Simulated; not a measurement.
## Electronic structure of PtS2 in real space

```cif
data_structure
_symmetry_space_group_name_H-M 'P 1'
_symmetry_Int_Tables_number 1
_cell_length_a 4.5469
_cell_length_b 7.6195
_cell_length_c 7.0897
_cell_angle_alpha 90.000
_cell_angle_beta 90.000
_cell_angle_gamma 90.000
_cell_volume 245.63
loop_
_atom_site_label
_atom_site_type_symbol
_atom_site_fract_x
_atom_site_fract_y
_atom_site_fract_z
_atom_site_occupancy
Pt1 Pt 0.00000 0.00000 0.75000 1
Pt2 Pt 0.50000 0.50000 0.25000 1
Pt3 Pt 0.00000 0.00000 0.25000 1
Pt4 Pt 0.50000 0.50000 0.75000 1
S1 S 0.19815 0.42859 0.50000 1
S2 S 0.69815 0.92859 0.00000 1
S3 S 0.30185 0.07141 0.00000 1
S4 S 0.80185 0.57141 0.50000 1
S5 S 0.19815 0.57141 0.00000 1
S6 S 0.69815 0.07141 0.50000 1
S7 S 0.80185 0.42859 0.00000 1
S8 S 0.30185 0.92859 0.50000 1
```

Space group Ibam; a cell that goes back to a database of computed crystals (as listed there, or changed since), not necessarily the ambient phase; started from the SiS2-72 prototype, which need not be the ambient phase.

All numbers below come from DFT, PBEsol, plane waves, PAW.

In a PAW calculation such maps are meaningful between the atoms, not at the nuclei.

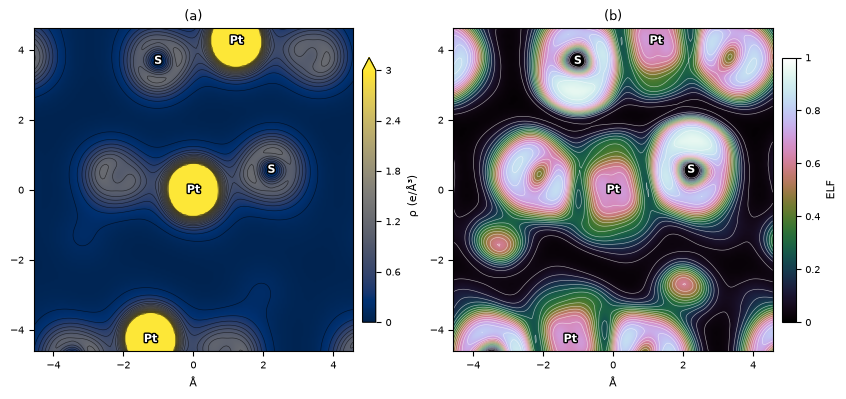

Figure 1. (a) valence charge density (pseudo); (b) electron localisation function on the (111) plane of the conventional cell.

Q: Interpret the plot.

A:
- The plane passes through Pt and S nuclei.
- Atoms just off the plane (S, 0.4 Å away) can leave unmarked features too.
- Pt–S (2.31 Å): the density is about 0.76 e/Å³ at the midpoint; the ELF peaks at about 0.90 in the valence shell of S, 0.7 Å from its nucleus, and is about 0.40 at the midpoint.
- Between the atoms the lowest density in this plane is 0.02 e/Å³.
- The features right at Pt lie inside the PAW spheres, where the map follows smoothed inner orbitals and isn't to be read closely.

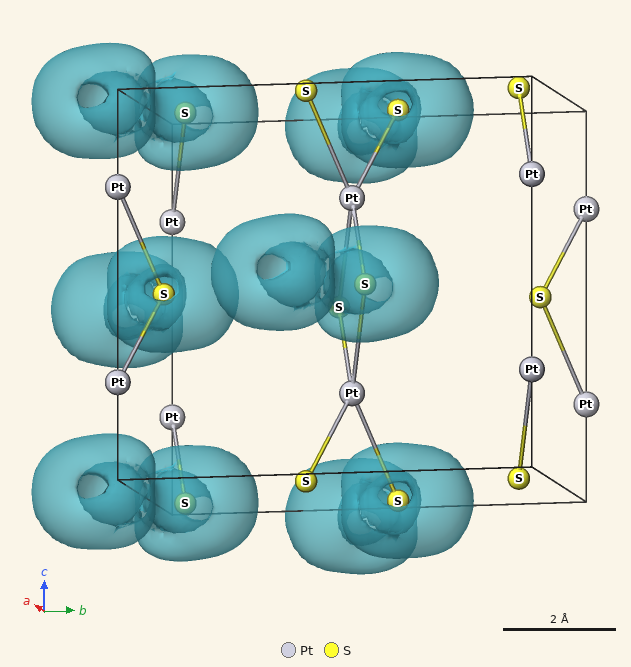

Figure 2. Isosurface of the electron localisation function at 0.7 (cyan), seen at an oblique angle. Only the valence region is drawn (cores and ρ < 0.01 e/Å³ removed). Sticks mark near contacts.

Q: Where are the electrons localised?

A: The surface consists of four regions between bonded S–S atoms (shared pairs), counted in one cell of 12 atoms. Regions shared between cells count once. Along the contacts the grid gives the following. S–S (2.11 Å): the ELF peaks at about 0.85 between the atoms, as expected for localised, covalent bonding.

Run time: the PBEsol relaxation behind this (6 atoms in its input) took 4.5 min of wall time on 2 threads of Intel Xeon at 2.5 GHz (Skylake/Cascade Lake), with a peak memory of 0.54 GiB. Command: `dft run input.yaml --threads 2 --pin off --max-ram 2211MiB --backend cpu --events-out ev --progress --plain --runs-dir out`. The host was shared, and the program was a development build.
